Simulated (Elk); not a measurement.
Optical-spectrum calculation of Rh (part 2 of 2)

Rh (1 atom in the cell); DFT, LDA (Perdew-Wang), all-electron APW+lo, non-relativistic limit (speed of light scaled up), no spin polarisation (Elk 11.2.3 (patched build)); R·Gmax 7.5, 20×20×20 k-mesh. The structure was built on a prototype by a generator; it need not be a known phase. It belongs to a series of runs on one base structure; here: fcc, speed of light scaled by 100.

Geometry of the input (Å; fractional positions):
```
0.0000  1.8772  1.8772
1.8772  0.0000  1.8772
1.8772  1.8772  0.0000
Rh 0.0000  0.0000  0.0000
```

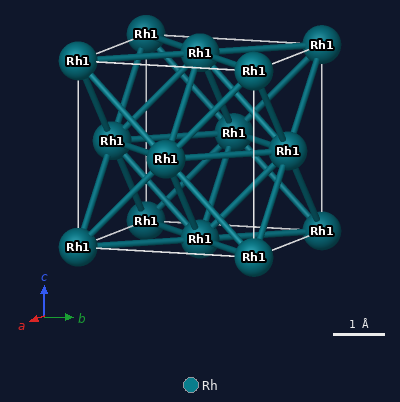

*The structure as given in the input (ball-and-stick view of the cell 4 times as large as that of the calculation, set on its symmetry axes, seen slightly off an axis; atoms are numbered from 1 in the order of the input).*

### INFO.OUT, continued
```
Total number of atoms per unit cell :    1
Total muffin-tin volume :    52.30612700
 ratio of muffin-tin to unit cell volume :   0.5858630641

Spin treatment :
 spin-unpolarised

Number of Bravais lattice symmetries :   48
Number of crystal symmetries         :   48
Crystal has inversion symmetry
Real symmetric eigensolver will be used

k-point grid :     20    20    20
k-point offset :    0.000000000       0.000000000       0.000000000
k-point set is reduced with full crystal symmetry group
Total number of k-points :      256

Muffin-tin radius times maximum |G+k| :    7.500000000
 using average radius
Maximum |G+k| for APW functions       :    3.232758621
Maximum (1/2)|G+k|²                   :    5.225364150
Maximum |G| for potential and density :    14.00000000
Constant for pseudocharge density :    8
 order of it for each species :   15
 order of it for pair densities of each species (exact exchange by exxq0 0: 15) :   11
Radial integration step length :    4

G-vector grid sizes :     24    24    24
Number of G-vectors :     4111

Maximum angular momentum used for
 APW functions            :    8
 outer part of muffin-tin :    6
 inner part of muffin-tin :    3

Total nuclear charge    :   -45.00000000
Total core charge       :    28.00000000
Total valence charge    :    17.00000000
Total excess charge     :    0.000000000
Total electronic charge :    45.00000000

Effective Wigner radius, rₛ :   0.7795041663

Number of empty states         :     10
Total number of valence states :     19
Total number of core states    :     28

Third-order local-orbitals added for an l without core states : T
Total number of local-orbitals :     18

Exchange-correlation functional :      3     0     0
 Perdew-Wang/Ceperley-Alder, Phys. Rev. B 45, 13244 (1992)
 gradient requirement :    0
 local density approximation (LDA)

Smearing type :    3
 Fermi-Dirac
Smearing width :   0.3000000000E-02
Effective electronic temperature (K) :    947.3250744

Mixing type :    3
 Broyden mixing, J. Phys. A: Math. Gen. 17, L317 (1984)

Kohn-Sham potential initialised from atomic data

┌──────────────────────────────┐
│ Self-consistent loop started │
└──────────────────────────────┘

┌─────────────────┐
│ Loop number : 1 │
└─────────────────┘

Energies :
 Fermi                       :     0.30124939950008
 sum of occupied eigenvalues :     -2781.4393618632
 electron kinetic            :      4676.1144666173
 core electron kinetic       :      4531.3157721107
 Coulomb                     :     -9228.7877107974
 Coulomb potential           :     -7284.9290634740
 nuclear-nuclear             :     -654.30839884504
 electron-nuclear            :     -9885.4176909510
 Hartree                     :      1310.9383789986
 Madelung                    :     -5586.3231790604
 xc potential                :     -172.62476500648
 exchange                    :     -127.02757015196
 correlation                 :     -4.2318338250421
 electron entropic           :    -0.87788172158195E-03
 total energy                :     -4683.9335260389

Charges :
 core                        :    28.00000000
 valence                     :    17.00000000
 interstitial                :    1.810600216
 muffin-tins (core leakage)
  species : 1 (Rh)
   atom 1                    :    43.18939978     ( -0.9707480046E-06)
 total in muffin-tins        :    43.18939978
 total calculated charge     :    44.99961086
 total charge                :    45.00000000
 error                       :   0.3891386976E-03

┌─────────────────┐
│ Loop number : 2 │
└─────────────────┘

Energies :
 Fermi                       :     0.30208501412170
 sum of occupied eigenvalues :     -2781.4481709773
 electron kinetic            :      4676.1588374406
 core electron kinetic       :      4531.3226948527
 Coulomb                     :     -9228.8968914816
 Coulomb potential           :     -7284.8747295866
 nuclear-nuclear             :     -654.30839884504
 electron-nuclear            :     -9885.6964980366
 Hartree                     :      1311.1080054001
 Madelung                    :     -5586.4595266883
 xc potential                :     -172.73227883140
 exchange                    :     -127.03441717412
 correlation                 :     -4.2320201883792
 electron entropic           :    -0.87986864131985E-03
 total energy                :     -4684.0053712720

Charges :
 core                        :    28.00000000
 valence                     :    17.00000000
 interstitial                :    1.806580895
 muffin-tins (core leakage)
  species : 1 (Rh)
   atom 1                    :    43.19341911     ( -0.9709709694E-06)
 total in muffin-tins        :    43.19341911
 total calculated charge     :    44.99961126
 total charge                :    45.00000000
 error                       :   0.3887448906E-03

RMS change in Kohn-Sham potential (target) :   0.8455980550E-01 (  0.1000000000E-05)
Absolute change in total energy (target)   :   0.7184523319E-01 (  0.1000000000E-04)

[... loops left out ...]

┌──────────────────┐
│ Loop number : 16 │
└──────────────────┘

Energies :
 Fermi                       :     0.45175718423830
 sum of occupied eigenvalues :     -2775.9128306583
 electron kinetic            :      4680.6855426986
 core electron kinetic       :      4531.5457676793
 Coulomb                     :     -9232.7249848274
 Coulomb potential           :     -7282.2190255245
 nuclear-nuclear             :     -654.30839884504
 electron-nuclear            :     -9896.2877625757
 Hartree                     :      1317.8711765933
 Madelung                    :     -5591.6154720652
 xc potential                :     -174.37934783237
 exchange                    :     -127.30498536896
 correlation                 :     -4.2397955523001
 electron entropic           :    -0.98485043537508E-03
 total energy                :     -4683.5852079006

Charges :
 core                        :    28.00000000
 valence                     :    17.00000000
 interstitial                :    1.634721189
 muffin-tins (core leakage)
  species : 1 (Rh)
   atom 1                    :    43.36527881     ( -0.9779176118E-06)
 total in muffin-tins        :    43.36527881
 total calculated charge     :    44.99962506
 total charge                :    45.00000000
 error                       :   0.3749365094E-03

RMS change in Kohn-Sham potential (target) :   0.7020561651E-08 (  0.1000000000E-05)
Absolute change in total energy (target)   :   0.4605138201E-05 (  0.1000000000E-04)

Convergence targets achieved

┌──────────────────┐
│ Loop number : 17 │
└──────────────────┘

Energies :
 Fermi                       :     0.45175719128696
 sum of occupied eigenvalues :     -2775.9128303878
 electron kinetic            :      4680.6855430367
 core electron kinetic       :      4531.5457676514
 Coulomb                     :     -9232.7249849105
 Coulomb potential           :     -7282.2190255367
 nuclear-nuclear             :     -654.30839884504
 electron-nuclear            :     -9896.2877626898
 Hartree                     :      1317.8711766244
 Madelung                    :     -5591.6154721421
 xc potential                :     -174.37934788776
 exchange                    :     -127.30498536876
 correlation                 :     -4.2397955522373
 electron entropic           :    -0.98485044627015E-03
 total energy                :     -4683.5852076452

Charges :
 core                        :    28.00000000
 valence                     :    17.00000000
 interstitial                :    1.634721194
 muffin-tins (core leakage)
  species : 1 (Rh)
   atom 1                    :    43.36527881     ( -0.9779170540E-06)
 total in muffin-tins        :    43.36527881
 total calculated charge     :    44.99962506
 total charge                :    45.00000000
 error                       :   0.3749365152E-03

┌──────────────────────────────┐
│ Self-consistent loop stopped │
└──────────────────────────────┘

Wrote STATE.OUT
```

### File EVALCORE.OUT
```
Species :    1 (Rh), atom :    1
 n =  1, l =  0, k =  1 :   -820.5276347
 n =  2, l =  0, k =  1 :   -116.2043289
 n =  2, l =  1, k =  1 :   -107.7542062
 n =  2, l =  1, k =  2 :   -107.7537092
 n =  3, l =  0, k =  1 :   -20.16027087
 n =  3, l =  1, k =  1 :   -16.80996742
 n =  3, l =  1, k =  2 :   -16.80988251
 n =  3, l =  2, k =  2 :   -10.61255844
 n =  3, l =  2, k =  3 :   -10.61254033
```

### File LINENGY.OUT
```
Species : 1 (Rh), atom : 1
 APW functions :
  l = 0, energy derivative = 0 :   0.1500000000
  l = 1, energy derivative = 0 :   0.1500000000
  l = 2, energy derivative = 0 :   0.1500000000
  l = 3, energy derivative = 0 :   0.1500000000
  l = 4, energy derivative = 0 :   0.1500000000
  l = 5, energy derivative = 0 :   0.1500000000
  l = 6, energy derivative = 0 :   0.1500000000
  l = 7, energy derivative = 0 :   0.1500000000
  l = 8, energy derivative = 0 :   0.1500000000
 local-orbital functions :
  l.o. = 1, l = 0, energy derivative = 0 :   0.1500000000
  l.o. = 1, l = 0, energy derivative = 1 :   0.1500000000
  l.o. = 2, l = 1, energy derivative = 0 :   0.1500000000
  l.o. = 2, l = 1, energy derivative = 1 :   0.1500000000
  l.o. = 3, l = 2, energy derivative = 0 :   0.1500000000
  l.o. = 3, l = 2, energy derivative = 1 :   0.1500000000
  l.o. = 4, l = 0, energy derivative = 0 :   0.1500000000
  l.o. = 4, l = 0, energy derivative = 0 :   -2.216246383
  l.o. = 5, l = 1, energy derivative = 0 :   0.1500000000
  l.o. = 5, l = 1, energy derivative = 0 :   -1.194872391
  l.o. = 6, l = 2, energy derivative = 0 :   0.1500000000
  l.o. = 6, l = 2, energy derivative = 0 :   0.4413003623
```

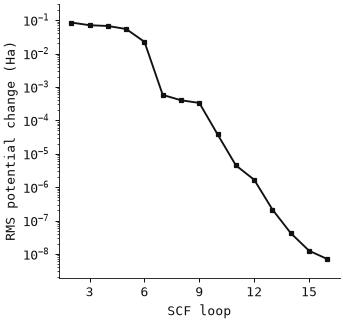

*Convergence of the self-consistent field: RMS potential change against the SCF loop.*

The residual falls at every step.

### Results in brief

```csv
quantity,value
outcome,converged
space group (tolerance 0.01 Å),Fm-3m (225)
total energy,−4683.585208 hartree
Fermi energy,0.451757 hartree
wall time,35 s
peak memory,0.09 GiB
```
